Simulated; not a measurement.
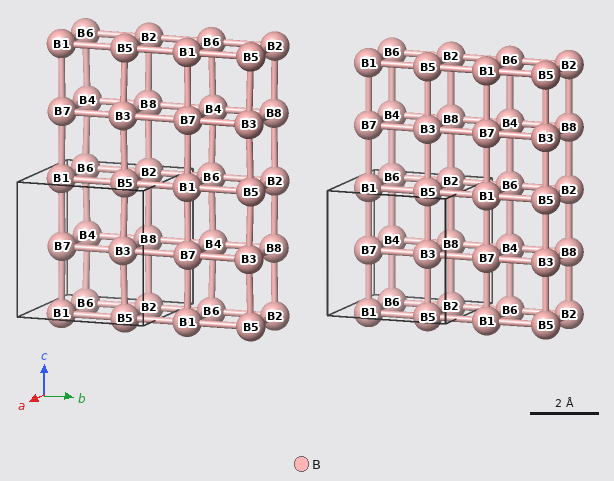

Two geometries of a crystal of B (a generated structure, set up in P4_2/mmc) (coarse preliminary run), drawn at one scale. One is the start of a relaxation, the other its converged end. Style: ball-and-stick. Shown: the cell of the calculation, repeated 1 × 2 × 2 with one cell outlined, slightly off an axis.

The calculation used DFT PBE, scalar-relativistic, plane waves, PAW. Settings: plane-wave cutoff 420 eV; k-point mesh 4 × 4 × 4; occupations gaussian; smearing width 0.1 eV; no spin polarisation; cell and atoms relaxed; force threshold 0.04 eV/Å; at most 70 steps.

Q: Which one is relaxed?

A: The right one is the relaxed one. The largest moves relative to the cell, 0.033 Å, are those of 8 atoms (B1, B2, B3, B4 and others). B3 goes along [−1 3 0]. The volume changes by −18.5 %, with a = b 4.029 → 3.779 Å (−6.2 %), c 4.083 → 3.780 Å (−7.4 %). Among the contacts that change: B1–B6 2.082 → 1.890 Å, B1–B5 2.035 → 1.890 Å, B1–B5 (another image) 1.994 → 1.890 Å, B1–B6 (another image) 1.947 → 1.890 Å. Bond angles that change, for instance: B8–B2–B8 176.5° → 180.0°. The space group (tolerance 0.01 Å) goes from P4_2/mmc (No. 131) to Pm-3m (No. 221). The energy falls by 191 meV per atom in 4 accepted moves (5 points after the start). The largest force component goes from 0.12 to 0.00043 eV/Å. The pressure goes from −32.60 to −0.26 GPa. The SCF was repeated once at an unchanged geometry on a basis and grid sized afresh for the cell, which shifted the energy by 0.9 meV per atom at most. Cost: 16 s on 1 thread of Intel(R) Xeon(R) Processor @ 2.50GHz (Skylake/Cascade Lake), with other jobs on the host, peak memory 0.34 GiB.

Limits of the set-up: the k-point mesh may be coarse for a cell with partly filled bands.
